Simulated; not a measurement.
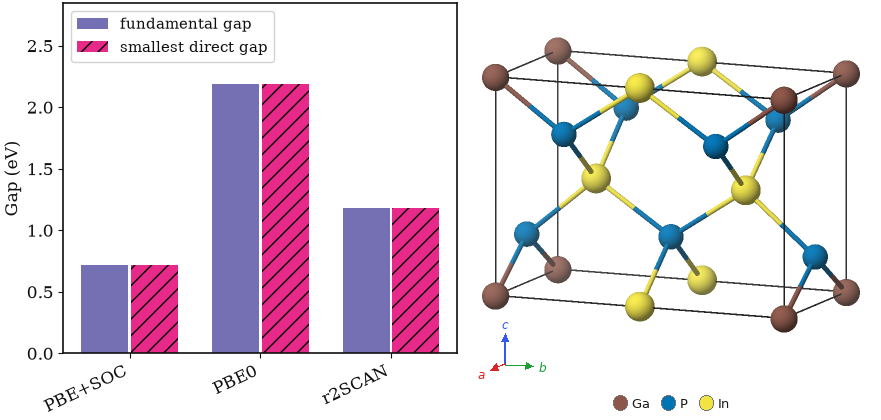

Gaps of In3GaP4, space group Pmm2, 8 atoms in the cell, at several levels of theory on one cell (plane waves and PAW; edges over the mesh and the special points).

How does the gap depend on the level, and does its kind change?

Answer. In rising order: PBE+SOC 0.72 eV, r2SCAN 1.18 eV and PBE0 2.19 eV. It is direct at every level.

Timing: 3 timed runs behind this (inputs of 8 atoms) took 20 s to 2.7 min of wall time each, on 4 threads of Arm Neoverse V1. The hosts were shared, and the program was a development build.
